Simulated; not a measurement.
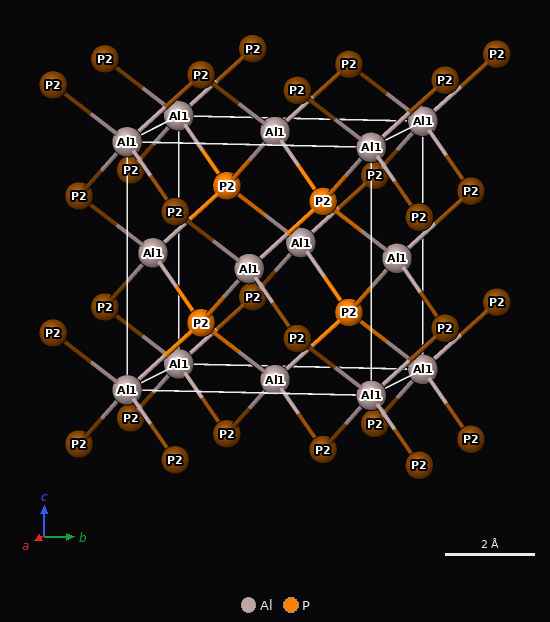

*The structure (ball-and-stick view of the cell 4 times as large as that of the calculation, set on its symmetry axes, seen slightly off an axis; neighbours outside the cell are drawn fainter; atoms are numbered from 1 in the order of the input).*

## Single-point calculation, with input and output: AlP

- system: AlP (F-43m, 2 atoms in the cell)
- method: DFT, PBE, plane waves, PAW, no spin polarisation

The structure was built on a prototype by a generator. The geometry comes from this level: r2SCAN (a point of a series of volumes). It belongs to a series of runs on one base structure; here: volume +8%. Figures and captions count atoms from 1; the log counts them from 0 in places.

## Log
```
Warning: basis.ecutwfc = 260 eV is below the records' recommended 420 eV, and the density's cutoff is lower with it unless basis.ecutrho_ratio is high enough to keep the records' density cutoff: compare with a run at a higher cutoff
scf.n_extra_bands = 4 over 4 filled bands (N_el = 8.0): the run solves 8 bands
Engine: dft, aarch64-unknown-linux-gnu
Pseudopotentials: kind: paw
Pseudopotential: Al, paw, valence charge 3, recommended cutoff 420 eV (normal), Al.paw
Pseudopotential: P, paw, valence charge 5, recommended cutoff 420 eV (normal), P.paw
Functional definition: PBE
  parameter kappa = 0.804
  parameter beta = 0.06672455060314922
  exchange = pbe_x(kappa = kappa, mu = beta*pi^2/3)
  correlation = pbe_c(beta = beta)
Crystal: 2 atoms, lattice volume = 44.397 Å³
Basis set: ecut = 260 eV, 411 PW (Γ), exchange–correlation on 48×48×48 points (8 copies of the dense FFT grid, shifted against one another)
Bands: 8, of which v1, the nominal top of the filled ones, is band 4 counted from 1 (3 counted from 0)
Symmetry: 24 space group operations
Space group: F-43m (ITA 216), of the structure as read, at distance tolerance 3.5e-5 Å
k-points: 8 of 64 (time reversal used)
Non-local potential: Al, projectors of the file, l = 0: 2, l = 1: 2, l = 2: 1
Non-local potential: P, projectors of the file, l = 0: 2, l = 1: 2, l = 2: 2
PAW form: soft (Blöchl's): semilocal exchange-correlation on the pseudo side does not see the compensation charge
PAW one-centre angular grid: Al, 110 points (default); XC on 64 Gauss nodes
PAW one-centre angular grid: P, 110 points (default); XC on 64 Gauss nodes
Initial density: superposition of atomic densities (neutral atoms: chi_scale 0, normalization atom), corrected by the library's trained network
Initial wavefunctions: pseudopotential atomic-orbital guess
Functional: x = pbe(κ = 0.804, μ = 0.2195149727645171), c = pbe(β = 0.06672455060314922)
SCF iter   1: F=—  HF=-1294.109410 eV  |F-HF|=—  |Δ(HF+E_count)|=         —  Δρ=2.63e-3  dr2=7.48e-4  ethr=1.77e-3  ⟨swp⟩=6.4  Hψ=614  notcnv=0
preconditioner: auto → none  [insulator: Δε(μ)=1.737 eV  Ē_g=9.506 eV  σ=0.020 eV  W_gap=1.00  n_scr=8 (ndim 8)  ℏωp=15.8 eV  f_vac=0.000  D(μ)=0.00/eV (n_scr^D=0)  ε∞_Penn≈3.7]
SCF iter   2: F=—  HF=-1294.111028 eV  |F-HF|=—  |Δ(HF+E_count)|=   1.62e-3  Δρ=1.33e-3  dr2=1.42e-4  ethr=9.35e-6  ⟨swp⟩=2.2  Hψ=190  notcnv=0
SCF iter   3: F=—  HF=-1294.111589 eV  |F-HF|=—  |Δ(HF+E_count)|=   5.61e-4  Δρ=3.15e-4  dr2=1.82e-5  ethr=1.77e-6  ⟨swp⟩=2.5  Hψ=100  notcnv=0
SCF iter   4: F=—  HF=-1294.111772 eV  |F-HF|=—  |Δ(HF+E_count)|=   1.84e-4  Δρ=3.78e-5  dr2=1.32e-7  ethr=2.28e-7  ⟨swp⟩=2.2  Hψ=91  notcnv=0
iter 5 did not close the SCF: its close was put off for the readings that it lacked (scf_convergence_deferred on its scf_iter line)
SCF iter   5: F=-1294.111773 eV  HF=-1294.111773 eV  |F-HF|=1.41e-8  |Δ(HF+E_count)|=   6.19e-7  Δρ=6.02e-6  dr2=6.97e-9  ethr=1.65e-9  ⟨swp⟩=2.2  Hψ=95  notcnv=0
SCF iter   6: F=-1294.111773 eV  HF=-1294.111773 eV  |F-HF|=3.46e-11  |Δ(HF+E_count)|=   1.58e-8  Δρ=3.18e-7  dr2=2.53e-11  ethr=8.71e-11  ⟨swp⟩=3.6  Hψ=349  notcnv=0
SCF 1 converged in 6 iterations: F = -1294.111773 eV  dr2 = 2.53e-11
  greatest PAW one-centre occupation: 0.791 electrons in one spin orbital (limit 2), on the P atom at site 1 (counted from 0), in its partial waves of l = 0
SCF converged after 6 iterations
Free energy (F): -1294.111773 eV
Harris-Foulkes:  -1294.111773 eV  (|F-HF|=3.46e-11)
Internal energy: -1294.111773 eV  (E = F + TS)
E sigma→0 (E₀):  -1294.111773 eV
Fermi energy:    5.153089 eV
--- Per-component energies (eV) ---
  E_band       = 0.508575
  E_kinetic    = 91.341940
  E_local      = -88.664122  (includes V_loc(G=0)·N_el)
  E_nonlocal   = 44.083316
  E_hartree    = 26.852965
  E_xc         = -100.533187
  E_vxc        = -88.763890  (∫ρ·V_xc dr)
  E_paw        = -1036.701865  (= ΣΔE_a)
  E_vpaw       = -11.194613  (= ΣTr[D̂ρ^β])
  E_aug_tail   = 0.000004  (compensation charges beyond the density's cutoff)
  E_ewald      = -230.490824
  E_smearing   = -0.000000  (= −TS)
  E_closure    = -0.000000  (closes the sum)
  Σ components = -1294.111773   (vs F -1294.111773, Δ=0.00e0)
--- Forces (eV/Å), atoms counted from 1 ---
  atom   1  Al     0.00000000    -0.00000000     0.00000000
  atom   2  P     -0.00000000     0.00000000     0.00000000
  max |Σ_I F_I| component: 3.70e-17 eV/Å
--- Stress (GPa, compression-positive) ---
       -4.050135       0.000000       0.000000
       -0.000000      -4.050135       0.000000
       -0.000000       0.000000      -4.050135
  P = ⅓ Tr σ = -4.0501 GPa (-40.501 kbar)
--- Band table (eV; the first three rows and the last of 8) ---
  k-point 0: bands = ["-6.7141", "4.2861", "4.2861", "4.2861", "6.9215", "8.7575", "8.7575", "8.7575"]
  k-point 1: bands = ["-6.1176", "1.2626", "3.8807", "3.8807", "7.2701", "9.3204", "9.3204", "10.6971"]
  k-point 2: bands = ["-5.2147", "-0.8868", "3.5810", "3.5810", "6.7851", "9.0787", "9.0787", "12.2915"]
  k-point 7: bands = ["-4.5897", "-0.4461", "1.4303", "1.7531", "8.5791", "9.7726", "10.3875", "10.3897"]
```

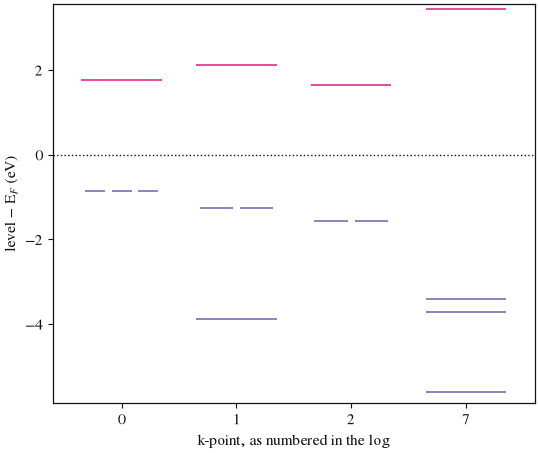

*Kohn–Sham levels near the Fermi level (dotted) at the few k-points that the log prints; levels within 0.02 eV of each other stand side by side.*

Among these points the highest filled and lowest empty levels are 2.50 eV apart; the gap on the full mesh, 1.73 eV, has an edge at a point that isn't printed.

The run was set up as follows.

## The input
```yaml
crystal:
  lattice:
    - [0.0, 2.8104383641, 2.8104383641]
    - [2.8104383641, 0.0, 2.8104383641]
    - [2.8104383641, 2.8104383641, 0.0]
  atoms:
    - { symbol: Al, position: [0.0, 0.0, 0.0] }
    - { symbol: P, position: [0.25, 0.25, 0.25] }
kpoints:
  mp_grid: { grid: [4, 4, 4] }
hamiltonian:
  xc: pbe
scf:
  occupations: { method: fermi_dirac, width: 0.02 }
  n_extra_bands: 4
output:
  forces: true
  stress: true
  eigenvalues: true
basis:
  ecutwfc: 260
```

Launched with:
```bash
dft run input.yaml --threads 2 --pin off --max-ram 2764MiB --backend cpu --events-out ev --progress --plain --runs-dir out
```

## Key numbers

| quantity | value |
| --- | --- |
| outcome | converged |
| space group (tolerance 0.01 Å) | F-43m (216) |
| electrons treated | 8 |
| free energy | −1294.1118 eV |
| Fermi energy | 5.153 eV |
| gap on the k-point mesh | 1.73 eV |
| pressure | −4.05 GPa |
| largest force (length of the vector) | under 0.001 eV/Å |
| hardware | 2 threads of Arm Neoverse V1, 24 GiB of memory available, shared host |
| peak memory | 0.24 GiB |

## Remarks

The program warns: the cutoff is below the recommended one.

Cost: the PBE single point behind this (2 atoms in its input) took 0.32 s (wall time) on 2 threads of Arm Neoverse V1. The machine was shared with other jobs. The program was a development build.
